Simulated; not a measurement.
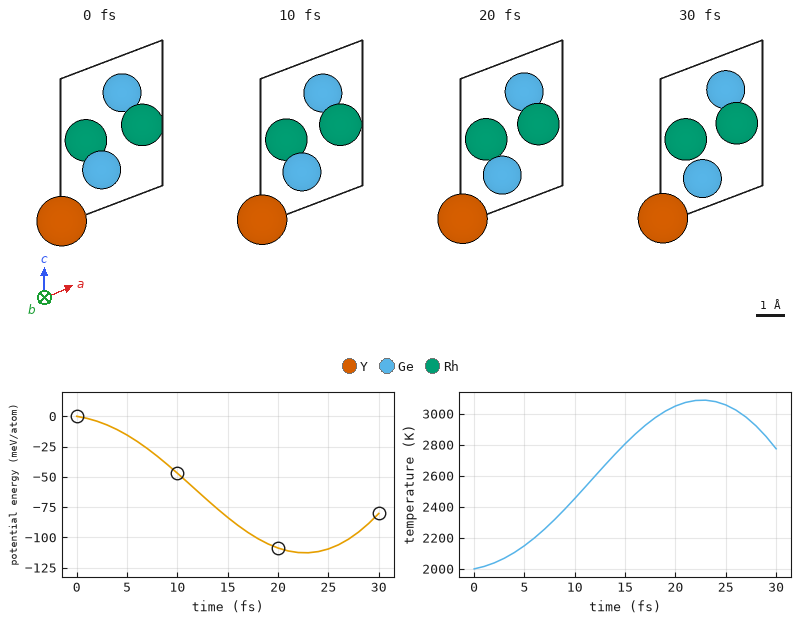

Molecular dynamics of a 5-atom cell of YGe2Rh2, 30 fs long. Frames and the history of the run. The picture is a spheres-only view of the simulation cell, seen along the b axis.

All numbers below come from DFT, PAW plane waves, PBE. Set-up: plane-wave cutoff 420 eV; k-point mesh 4 × 4 × 3; Gaussian smearing 0.1 eV; constant energy (NVE); velocities drawn for 2000 K; time step 1 fs.

What happens in this trajectory?

Answer. Root-mean-square distances from the starting positions over the second half, with the common drift of all atoms taken out: Ge 0.20 Å, Y 0.18 Å, Rh 0.14 Å. The run lasts only 30 fs, too short to tell vibration from diffusion. The mean temperature in the second half is 2974 K (standard deviation 101 K). The starting point lies high in potential energy, and that energy turns into motion. The potential energy in the second half lies on average 101 meV per atom below the first frame.

Limits of the set-up: the k-point mesh may be coarse for a cell with partly filled bands.

The run took 83 s on 2 threads of Arm Neoverse V1 (shared host), peak memory 0.42 GiB.
